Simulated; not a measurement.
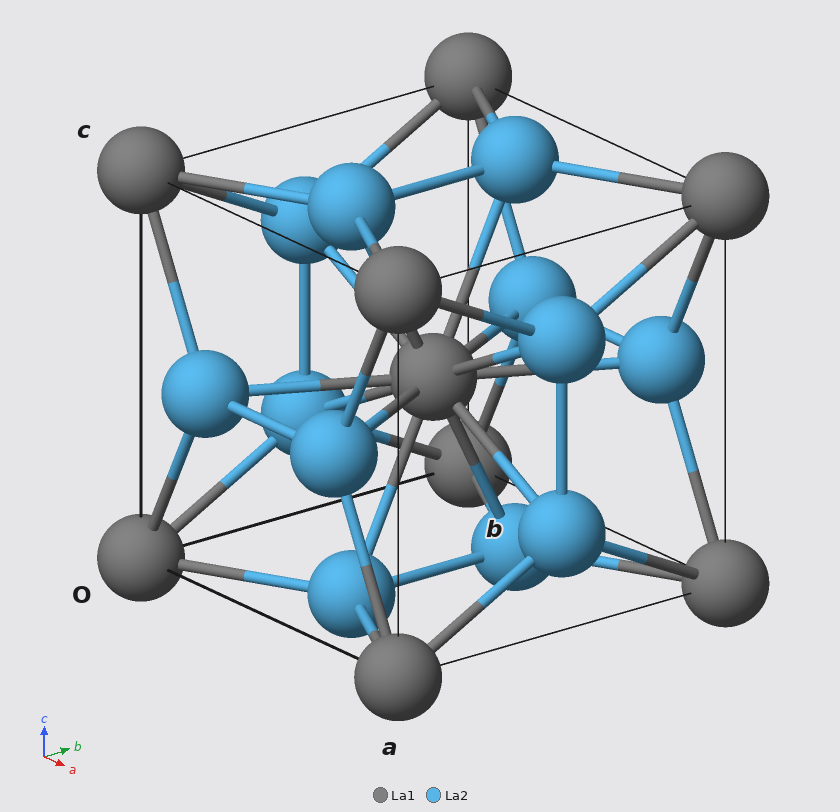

For La, the end point of a relaxation with DFT, PBEsol, plane waves (420 eV) with PAW, scalar-relativistic; the starting structure was generated, so it need not be a known form of this composition: one unit cell; atoms that symmetry makes equivalent share a colour (atoms on faces, edges and corners are repeated). Geometry calculated from the standardised cell; symmetry tolerance 0.002 Å.

a = 6.463 Å, b = 6.463 Å, c = 6.463 Å, α = 90.00°, β = 90.00°, γ = 90.00°; space group Pm-3n, No. 223.

One atom of each site: La1 (0, 0, 0); La2 (1/4, 0, 1/2).

Question: Give the multiplicity, Wyckoff letter and site symmetry of each site.

Answer:
```tsv
site	Wyckoff	symmetry
La1	2a	m-3.
La2	6c	-4m.2
```

Question: How many free positional parameters does the structure have?

Answer: 0: La1 0, La2 0.

Run time: the PBEsol relaxation behind this (8 atoms in its input) took 18 s of wall time on 4 threads of Arm Neoverse V1, with a peak memory of 0.88 GiB. The host was shared, so the time is rough. The program was a development build.
